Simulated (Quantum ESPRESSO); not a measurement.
**Projected density-of-states run of FeF3 (part 2 of 2)**

FeF3 (4 atoms in the cell); Kohn-Sham DFT of a periodic cell, LDA, DFT+U, GBRV 1.5 LDA, no spin polarisation (Quantum ESPRESSO 7.5); cutoff 612.26 eV, 4×4×4 k-mesh, Gaussian smearing of 0.05 eV. The structure was built on a prototype by a generator; it need not be a known phase.

Geometry of the input (Å; fractional positions):
```
3.9762  0.0000  0.0000
0.0000  3.9762  0.0000
0.0000  0.0000  3.9762
Fe 0.0000  0.0000  0.0000
F  0.5000  0.0000  0.0000
F  0.0000  0.0000  0.5000
F  0.0000  0.5000  0.0000
```

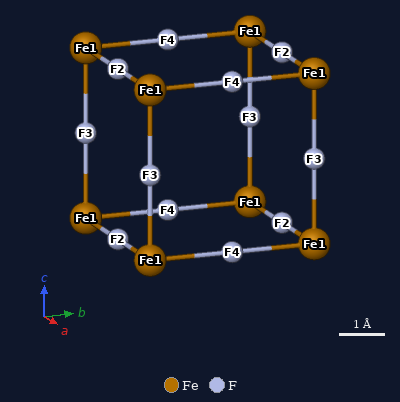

The structure as given in the input (ball-and-stick view of the cell of the calculation, seen slightly off an axis; atoms are numbered from 1 in the order of the input).

Log, continued:
```
   -85.9208 -52.3417 -52.3402 -52.3401 -21.1774 -20.6656 -20.6315  -4.6712
    -4.0347  -4.0347  -2.2796  -2.2796  -2.2678  -1.8170  -1.7725  -1.7724
    -0.3949   0.1110   0.1111   0.5280   1.3134   6.9990  11.3253  13.7150
    15.5378  15.5378  15.9441  17.6446  17.6446  17.9470

          k = 0.0000 0.2500 0.2500 (  2157 PWs)   bands (ev):

   -85.9208 -52.3416 -52.3413 -52.3402 -21.0840 -20.6711 -20.6489  -4.8112
    -4.4712  -3.9494  -3.0471  -2.2911  -2.2512  -2.0812  -2.0293  -1.5478
     0.0958   0.1286   0.3415   0.8831   1.8591   7.7720  11.5962  12.6488
    14.9994  15.6044  16.0301  17.2418  17.8095  18.3704

          k = 0.0000 0.2500-0.5000 (  2174 PWs)   bands (ev):

   -85.9207 -52.3426 -52.3416 -52.3402 -20.9684 -20.7111 -20.6525  -5.2663
    -4.5180  -3.8326  -3.4198  -2.6613  -2.2620  -2.2208  -2.0328  -1.4581
     0.1135   0.4805   0.6068   0.9483   2.4141   9.6464   9.8490  13.4632
    13.6192  15.7573  16.5134  16.6155  17.2491  19.6828

          k = 0.0000 0.2500-0.2500 (  2157 PWs)   bands (ev):

   -85.9208 -52.3416 -52.3413 -52.3402 -21.0840 -20.6711 -20.6489  -4.8112
    -4.4712  -3.9494  -3.0471  -2.2911  -2.2512  -2.0811  -2.0294  -1.5478
     0.0959   0.1285   0.3415   0.8832   1.8591   7.7720  11.5962  12.6488
    14.9994  15.6044  16.0301  17.2417  17.8095  18.3704

          k = 0.0000-0.5000 0.0000 (  2168 PWs)   bands (ev):

   -85.9208 -52.3429 -52.3402 -52.3400 -21.0613 -20.7158 -20.6287  -5.1756
    -3.9166  -3.9166  -2.6715  -2.6715  -2.5299  -1.8755  -1.7674  -1.7673
    -0.3914   0.4795   0.4795   0.5291   1.8249   8.9935   9.3868  14.3920
    15.8964  15.8964  16.5083  16.5083  16.6843  17.5882

          k = 0.0000-0.5000 0.2500 (  2174 PWs)   bands (ev):

   -85.9207 -52.3429 -52.3413 -52.3402 -20.9683 -20.7114 -20.6524  -5.2665
    -4.5179  -3.8326  -3.4198  -2.6615  -2.2618  -2.2209  -2.0327  -1.4581
     0.1135   0.4804   0.6068   0.9483   2.4140   9.6464   9.8490  13.4632
    13.6191  15.7573  16.5134  16.6155  17.2491  19.6829

          k = 0.0000-0.5000-0.5000 (  2160 PWs)   bands (ev):

   -85.9207 -52.3428 -52.3425 -52.3401 -20.8432 -20.7069 -20.7066  -5.5262
    -4.8390  -3.7729  -3.7142  -2.6514  -2.6512  -2.1837  -2.1836  -1.1994
     0.4814   0.4815   0.7758   1.0793   3.0467  11.1188  11.3876  11.3877
    11.4599  15.5983  16.7664  17.5964  17.5965  19.2845

          k = 0.2500 0.0000 0.0000 (  2160 PWs)   bands (ev):

   -85.9208 -52.3415 -52.3404 -52.3401 -21.1775 -20.6655 -20.6317  -4.6710
    -4.0349  -4.0347  -2.2794  -2.2794  -2.2679  -1.8171  -1.7727  -1.7725
    -0.3949   0.1110   0.1111   0.5280   1.3134   6.9990  11.3253  13.7150
    15.5378  15.5378  15.9441  17.6446  17.6447  17.9470

          k = 0.2500 0.0000 0.2500 (  2157 PWs)   bands (ev):

   -85.9208 -52.3415 -52.3413 -52.3403 -21.0840 -20.6710 -20.6490  -4.8111
    -4.4711  -3.9496  -3.0470  -2.2910  -2.2512  -2.0814  -2.0296  -1.5477
     0.0959   0.1285   0.3415   0.8831   1.8592   7.7720  11.5962  12.6488
    14.9994  15.6044  16.0302  17.2417  17.8095  18.3704

          k = 0.2500 0.0000-0.5000 (  2174 PWs)   bands (ev):

   -85.9207 -52.3426 -52.3415 -52.3403 -20.9685 -20.7111 -20.6524  -5.2663
    -4.5178  -3.8328  -3.4197  -2.6613  -2.2618  -2.2211  -2.0330  -1.4580
     0.1135   0.4805   0.6068   0.9482   2.4142   9.6464   9.8490  13.4632
    13.6192  15.7572  16.5134  16.6155  17.2491  19.6828

          k = 0.2500 0.0000-0.2500 (  2157 PWs)   bands (ev):

   -85.9208 -52.3415 -52.3413 -52.3403 -21.0840 -20.6710 -20.6490  -4.8111
    -4.4711  -3.9496  -3.0470  -2.2910  -2.2512  -2.0814  -2.0296  -1.5477
     0.0958   0.1286   0.3415   0.8831   1.8592   7.7720  11.5962  12.6488
    14.9994  15.6044  16.0302  17.2417  17.8095  18.3705

          k = 0.2500 0.2500 0.0000 (  2157 PWs)   bands (ev):

   -85.9208 -52.3417 -52.3415 -52.3400 -21.0840 -20.6711 -20.6489  -4.8112
    -4.4713  -3.9494  -3.0472  -2.2910  -2.2512  -2.0812  -2.0294  -1.5479
     0.0958   0.1286   0.3415   0.8833   1.8590   7.7720  11.5962  12.6488
    14.9994  15.6044  16.0301  17.2418  17.8094  18.3704

          k = 0.2500 0.2500 0.2500 (  2169 PWs)   bands (ev):

   -85.9207 -52.3416 -52.3414 -52.3413 -20.9952 -20.6676 -20.6674  -4.9630
    -4.4393  -4.4392  -3.1055  -2.9738  -2.9737  -1.6502  -1.6500  -1.4833
     0.3021   0.3623   0.3624   1.8495   1.8497   8.4258  11.8219  13.0978
    13.0978  15.0996  16.2701  16.2701  17.2524  19.8831

          k = 0.2500 0.2500-0.5000 (  2166 PWs)   bands (ev):

   -85.9207 -52.3425 -52.3416 -52.3414 -20.8843 -20.7067 -20.6640  -5.3792
    -4.5664  -4.3974  -3.4489  -3.3274  -3.0002  -1.5946  -1.5895  -1.3996
     0.3425   0.5931   0.6224   1.8355   2.5582  10.1774  10.2366  13.2526
    13.7793  14.0555  14.6904  16.4859  17.1630  20.2558

          k = 0.2500 0.2500-0.2500 (  2169 PWs)   bands (ev):

   -85.9207 -52.3416 -52.3414 -52.3413 -20.9952 -20.6676 -20.6674  -4.9630
    -4.4393  -4.4392  -3.1055  -2.9738  -2.9737  -1.6502  -1.6500  -1.4833
     0.3021   0.3623   0.3624   1.8495   1.8497   8.4258  11.8219  13.0978
    13.0978  15.0996  16.2701  16.2701  17.2524  19.8831

          k = 0.2500-0.5000 0.0000 (  2174 PWs)   bands (ev):

   -85.9207 -52.3429 -52.3415 -52.3400 -20.9683 -20.7114 -20.6524  -5.2664
    -4.5179  -3.8326  -3.4198  -2.6614  -2.2617  -2.2209  -2.0328  -1.4581
     0.1136   0.4805   0.6068   0.9484   2.4139   9.6464   9.8490  13.4632
    13.6191  15.7573  16.5134  16.6155  17.2491  19.6829

          k = 0.2500-0.5000 0.2500 (  2166 PWs)   bands (ev):

   -85.9207 -52.3428 -52.3414 -52.3412 -20.8842 -20.7069 -20.6638  -5.3793
    -4.5664  -4.3973  -3.4490  -3.3275  -3.0001  -1.5944  -1.5896  -1.3996
     0.3426   0.5931   0.6223   1.8357   2.5580  10.1774  10.2366  13.2526
    13.7793  14.0555  14.6904  16.4859  17.1630  20.2559

          k = 0.2500-0.5000-0.5000 (  2176 PWs)   bands (ev):

   -85.9207 -52.3428 -52.3425 -52.3414 -20.7715 -20.7025 -20.7023  -5.6530
    -4.8360  -4.4324  -3.7502  -3.3665  -3.3663  -1.4934  -1.4932  -1.1970
     0.6085   0.6086   0.7779   2.1547   3.0468  11.1506  11.7416  11.7644
    11.7645  14.5520  15.1036  15.5947  15.5948  21.7342

          k = 0.2500-0.5000-0.2500 (  2166 PWs)   bands (ev):

   -85.9207 -52.3428 -52.3414 -52.3412 -20.8842 -20.7069 -20.6638  -5.3793
    -4.5664  -4.3973  -3.4490  -3.3274  -3.0001  -1.5944  -1.5896  -1.3996
     0.3426   0.5931   0.6223   1.8357   2.5580  10.1774  10.2366  13.2526
    13.7793  14.0555  14.6904  16.4859  17.1630  20.2559

          k = 0.2500-0.2500 0.0000 (  2157 PWs)   bands (ev):

   -85.9208 -52.3417 -52.3415 -52.3400 -21.0840 -20.6711 -20.6489  -4.8112
    -4.4713  -3.9494  -3.0472  -2.2911  -2.2512  -2.0812  -2.0294  -1.5479
     0.0959   0.1285   0.3415   0.8833   1.8590   7.7720  11.5962  12.6488
    14.9994  15.6044  16.0301  17.2418  17.8095  18.3704

          k = 0.2500-0.2500 0.2500 (  2169 PWs)   bands (ev):

   -85.9207 -52.3416 -52.3414 -52.3413 -20.9952 -20.6676 -20.6674  -4.9630
    -4.4393  -4.4392  -3.1055  -2.9738  -2.9737  -1.6502  -1.6501  -1.4833
     0.3022   0.3623   0.3623   1.8495   1.8497   8.4258  11.8219  13.0978
    13.0978  15.0996  16.2701  16.2701  17.2523  19.8831

          k = 0.2500-0.2500-0.5000 (  2166 PWs)   bands (ev):

   -85.9207 -52.3425 -52.3416 -52.3414 -20.8843 -20.7067 -20.6640  -5.3792
    -4.5664  -4.3974  -3.4489  -3.3274  -3.0002  -1.5946  -1.5895  -1.3995
     0.3425   0.5932   0.6223   1.8355   2.5582  10.1773  10.2366  13.2526
    13.7793  14.0555  14.6904  16.4859  17.1630  20.2558

          k = 0.2500-0.2500-0.2500 (  2169 PWs)   bands (ev):

   -85.9207 -52.3416 -52.3414 -52.3413 -20.9952 -20.6676 -20.6674  -4.9630
    -4.4393  -4.4392  -3.1055  -2.9738  -2.9737  -1.6501  -1.6500  -1.4833
     0.3021   0.3623   0.3624   1.8495   1.8497   8.4258  11.8219  13.0978
    13.0978  15.0996  16.2701  16.2701  17.2523  19.8831

          k =-0.5000 0.0000 0.0000 (  2168 PWs)   bands (ev):

   -85.9208 -52.3428 -52.3403 -52.3400 -21.0614 -20.7156 -20.6289  -5.1754
    -3.9168  -3.9167  -2.6713  -2.6713  -2.5300  -1.8756  -1.7675  -1.7674
    -0.3914   0.4795   0.4796   0.5291   1.8250   8.9935   9.3868  14.3920
    15.8963  15.8964  16.5084  16.5084  16.6843  17.5882

          k =-0.5000 0.0000 0.2500 (  2174 PWs)   bands (ev):

   -85.9207 -52.3427 -52.3413 -52.3403 -20.9685 -20.7111 -20.6525  -5.2663
    -4.5178  -3.8328  -3.4197  -2.6613  -2.2618  -2.2211  -2.0329  -1.4580
     0.1135   0.4805   0.6069   0.9483   2.4141   9.6464   9.8490  13.4632
    13.6192  15.7572  16.5134  16.6155  17.2491  19.6829

          k =-0.5000 0.0000-0.5000 (  2160 PWs)   bands (ev):

   -85.9207 -52.3427 -52.3425 -52.3403 -20.8435 -20.7066 -20.7066  -5.5261
    -4.8389  -3.7728  -3.7144  -2.6512  -2.6512  -2.1840  -2.1839  -1.1992
     0.4815   0.4815   0.7759   1.0792   3.0468  11.1188  11.3876  11.3876
    11.4599  15.5983  16.7664  17.5964  17.5965  19.2845

          k =-0.5000 0.2500 0.0000 (  2174 PWs)   bands (ev):

   -85.9207 -52.3427 -52.3416 -52.3400 -20.9684 -20.7111 -20.6525  -5.2663
    -4.5180  -3.8326  -3.4198  -2.6612  -2.2619  -2.2209  -2.0328  -1.4582
     0.1135   0.4806   0.6068   0.9484   2.4140   9.6464   9.8490  13.4632
    13.6192  15.7573  16.5134  16.6155  17.2491  19.6829

          k =-0.5000 0.2500 0.2500 (  2166 PWs)   bands (ev):

   -85.9207 -52.3427 -52.3415 -52.3412 -20.8843 -20.7067 -20.6640  -5.3792
    -4.5664  -4.3974  -3.4489  -3.3274  -3.0002  -1.5946  -1.5895  -1.3996
     0.3425   0.5931   0.6224   1.8356   2.5581  10.1774  10.2366  13.2526
    13.7793  14.0555  14.6904  16.4859  17.1630  20.2558

          k =-0.5000 0.2500-0.5000 (  2176 PWs)   bands (ev):

   -85.9207 -52.3427 -52.3425 -52.3415 -20.7717 -20.7023 -20.7022  -5.6529
    -4.8359  -4.4326  -3.7501  -3.3665  -3.3664  -1.4935  -1.4934  -1.1969
     0.6086   0.6086   0.7779   2.1546   3.0469  11.1506  11.7416  11.7645
    11.7645  14.5519  15.1037  15.5947  15.5948  21.7342

          k =-0.5000 0.2500-0.2500 (  2166 PWs)   bands (ev):

   -85.9207 -52.3427 -52.3415 -52.3412 -20.8843 -20.7067 -20.6640  -5.3792
    -4.5664  -4.3974  -3.4489  -3.3274  -3.0002  -1.5946  -1.5895  -1.3996
     0.3425   0.5932   0.6223   1.8356   2.5581  10.1774  10.2366  13.2526
    13.7793  14.0555  14.6904  16.4859  17.1630  20.2558

          k =-0.5000-0.5000 0.0000 (  2160 PWs)   bands (ev):

   -85.9207 -52.3429 -52.3427 -52.3400 -20.8433 -20.7069 -20.7066  -5.5262
    -4.8390  -3.7729  -3.7142  -2.6513  -2.6511  -2.1838  -2.1837  -1.1994
     0.4814   0.4816   0.7758   1.0794   3.0466  11.1188  11.3876  11.3876
    11.4599  15.5983  16.7664  17.5964  17.5964  19.2846

          k =-0.5000-0.5000 0.2500 (  2176 PWs)   bands (ev):

   -85.9207 -52.3428 -52.3426 -52.3412 -20.7715 -20.7025 -20.7022  -5.6530
    -4.8361  -4.4324  -3.7502  -3.3665  -3.3663  -1.4934  -1.4933  -1.1970
     0.6086   0.6087   0.7778   2.1548   3.0467  11.1506  11.7416  11.7644
    11.7645  14.5520  15.1036  15.5947  15.5948  21.7342

          k =-0.5000-0.5000-0.5000 (  2176 PWs)   bands (ev):

   -85.9207 -52.3428 -52.3426 -52.3424 -20.6982 -20.6979 -20.6979  -5.9033
    -4.8331  -4.8329  -3.7273  -3.7273  -3.7272  -1.1947  -1.1947  -1.1945
     0.7799   0.7800   0.7800   3.0468   3.0471  11.1896  12.3857  12.3858
    12.3858  13.3214  14.1841  14.1841  14.1842  24.2262

     the Fermi energy is     0.5946 ev

!    total energy              =    -395.86234813 Ry
     estimated scf accuracy    <       0.00000012 Ry
     smearing contrib. (-TS)   =      -0.00146502 Ry
     internal energy E=F+TS    =    -395.86088311 Ry

     The total energy is F=E-TS. E is the sum of the following terms:
     one-electron contribution =    -334.88644722 Ry
     hartree contribution      =     178.09067082 Ry
     xc contribution           =     -55.57897816 Ry
     ewald contribution        =    -183.54880632 Ry
     Hubbard energy            =       0.06267778 Ry

     convergence has been achieved in  16 iterations

     Forces acting on atoms (cartesian axes, Ry/au):

     atom    1 type  1   force =     0.00000000   -0.00000005   -0.00000001
     atom    2 type  2   force =    -0.00000001    0.00000001    0.00000001
     atom    3 type  2   force =     0.00000001    0.00000001   -0.00000001
     atom    4 type  2   force =     0.00000000    0.00000003    0.00000001

     Total force =     0.000000     Total SCF correction =     0.000000
     SCF correction compared to forces is large: reduce conv_thr to get better values

=------------------------------------------------------------------------------=
   JOB DONE.
=------------------------------------------------------------------------------=
```

File projwfc.out:
```
This program is part of the open-source Quantum ESPRESSO suite
     for quantum simulation of materials; please cite
         "P. Giannozzi et al., J. Phys.:Condens. Matter 21 395502 (2009);
         "P. Giannozzi et al., J. Phys.:Condens. Matter 29 465901 (2017);
         "P. Giannozzi et al., J. Chem. Phys. 152 154105 (2020);
          URL
     in publications or presentations arising from this work. More details at

     ./tmp/pwscf.save/

     IMPORTANT: XC functional enforced from input :
     Exchange-correlation= PZ
                           (   1   1   0   0   0   0   0)
     Any further DFT definition will be discarded
     Please, verify this is what you really want

     G-vector sticks info
     --------------------
     sticks:   dense  smooth     PW     G-vecs:    dense   smooth      PW
     Sum        1617     805    241                48885    17269    2945

     Using Slab Decomposition

     Check: negative core charge=   -0.000006

     Optimized tetrahedron method (read from file)
     [opt_tetra]  Optimized tetrahedron method is used.

     Calling projwave ....

  Problem Sizes
  natomwfc =           25
  nbnd     =           30
  nkstot   =          112
  npwx     =         2192
  nkb      =           42

     Atomic states used for projection
     (read from pseudopotential files):

     state #   1: atom   1 (Fe ), wfc  1 (l=0 m= 1)
     state #   2: atom   1 (Fe ), wfc  2 (l=1 m= 1)
     state #   3: atom   1 (Fe ), wfc  2 (l=1 m= 2)
     state #   4: atom   1 (Fe ), wfc  2 (l=1 m= 3)
     state #   5: atom   1 (Fe ), wfc  3 (l=2 m= 1)
     state #   6: atom   1 (Fe ), wfc  3 (l=2 m= 2)
     state #   7: atom   1 (Fe ), wfc  3 (l=2 m= 3)
     state #   8: atom   1 (Fe ), wfc  3 (l=2 m= 4)
     state #   9: atom   1 (Fe ), wfc  3 (l=2 m= 5)
     state #  10: atom   1 (Fe ), wfc  4 (l=0 m= 1)
     state #  11: atom   1 (Fe ), wfc  5 (l=1 m= 1)
     state #  12: atom   1 (Fe ), wfc  5 (l=1 m= 2)
     state #  13: atom   1 (Fe ), wfc  5 (l=1 m= 3)
     state #  14: atom   2 (F  ), wfc  1 (l=0 m= 1)
     state #  15: atom   2 (F  ), wfc  2 (l=1 m= 1)
     state #  16: atom   2 (F  ), wfc  2 (l=1 m= 2)
     state #  17: atom   2 (F  ), wfc  2 (l=1 m= 3)
     state #  18: atom   3 (F  ), wfc  1 (l=0 m= 1)
     state #  19: atom   3 (F  ), wfc  2 (l=1 m= 1)
     state #  20: atom   3 (F  ), wfc  2 (l=1 m= 2)
     state #  21: atom   3 (F  ), wfc  2 (l=1 m= 3)
     state #  22: atom   4 (F  ), wfc  1 (l=0 m= 1)
     state #  23: atom   4 (F  ), wfc  2 (l=1 m= 1)
     state #  24: atom   4 (F  ), wfc  2 (l=1 m= 2)
     state #  25: atom   4 (F  ), wfc  2 (l=1 m= 3)

[... projections at each k point ...]
Lowdin Charges:

     Atom #   1: total charge =  15.2734, s =  2.3654,
     Atom #   1: total charge =  15.2734, p =  6.8849, pz=  2.2950, px=  2.2950, py=  2.2950,
     Atom #   1: total charge =  15.2734, d =  6.0231, dz2=  0.4550, dxz=  1.7131, dyz=  1.7039, dx2-y2=  0.4509, dxy=  1.7002,
     Atom #   2: total charge =   7.2206, s =  1.8050,
     Atom #   2: total charge =   7.2206, p =  5.4156, pz=  1.9207, px=  1.5760, py=  1.9189,
     Atom #   2: total charge =   7.2206, d =  0.0000, dz2=  0.0000, dxz=  0.0000, dyz=  0.0000, dx2-y2=  0.0000, dxy=  0.0000,
     Atom #   3: total charge =   7.2212, s =  1.8050,
     Atom #   3: total charge =   7.2212, p =  5.4163, pz=  1.5760, px=  1.9206, py=  1.9196,
     Atom #   3: total charge =   7.2212, d =  0.0000, dz2=  0.0000, dxz=  0.0000, dyz=  0.0000, dx2-y2=  0.0000, dxy=  0.0000,
     Atom #   4: total charge =   7.2189, s =  1.8049,
     Atom #   4: total charge =   7.2189, p =  5.4140, pz=  1.9192, px=  1.9189, py=  1.5759,
     Atom #   4: total charge =   7.2189, d =  0.0000, dz2=  0.0000, dxz=  0.0000, dyz=  0.0000, dx2-y2=  0.0000, dxy=  0.0000,
     Spilling Parameter:   0.0018

=------------------------------------------------------------------------------=
   JOB DONE.
=------------------------------------------------------------------------------=
```

File occup.txt:
```
 0.4555 -0.0276  0.1787 -0.3751  0.2162
-0.0276  0.3358  0.2705  0.0224  0.0797
 0.1787  0.2705  0.3075 -0.1598  0.1445
-0.3751  0.0224 -0.1598  0.6051  0.2665
 0.2162  0.0797  0.1445  0.2665  0.7961
 0.0000  0.0000  0.0000  0.0000  0.0000
 0.0000  0.0000  0.0000  0.0000  0.0000
 0.0000  0.0000  0.0000  0.0000  0.0000
 0.0000  0.0000  0.0000  0.0000  0.0000
 0.0000  0.0000  0.0000  0.0000  0.0000
 0.0000  0.0000  0.0000  0.0000  0.0000
 0.0000  0.0000  0.0000  0.0000  0.0000
 0.0000  0.0000  0.0000  0.0000  0.0000
 0.0000  0.0000  0.0000  0.0000  0.0000
 0.0000  0.0000  0.0000  0.0000  0.0000
 0.0000  0.0000  0.0000  0.0000  0.0000
 0.0000  0.0000  0.0000  0.0000  0.0000
 0.0000  0.0000  0.0000  0.0000  0.0000
 0.0000  0.0000  0.0000  0.0000  0.0000
 0.0000  0.0000  0.0000  0.0000  0.0000
```

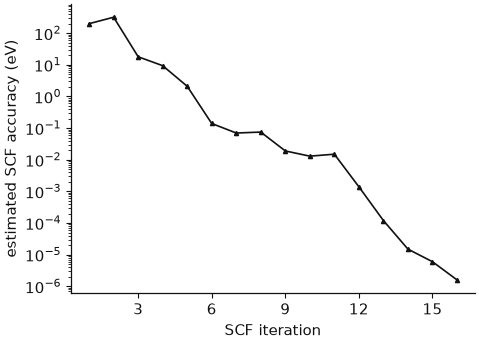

Convergence of the self-consistent field: estimated SCF accuracy against the iteration. The field takes 16 iterations in all.

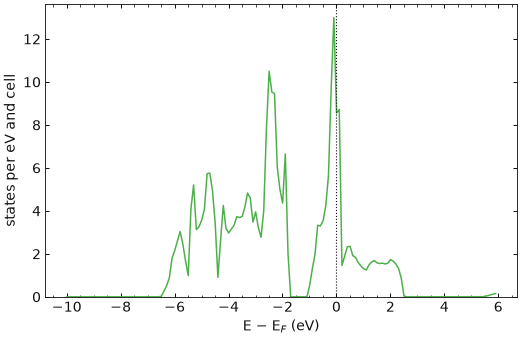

Density of states from the levels on the mesh of the run, whose fine structure reflects that mesh, with energies from the Fermi level of the run. At the top of the window the curve may fall because the computed bands end.

Run time: the Quantum ESPRESSO run behind this (4 atoms in its input) took 1.9 min of wall time on one thread of Arm Neoverse V2. The host was shared with other jobs, which can slow a run.
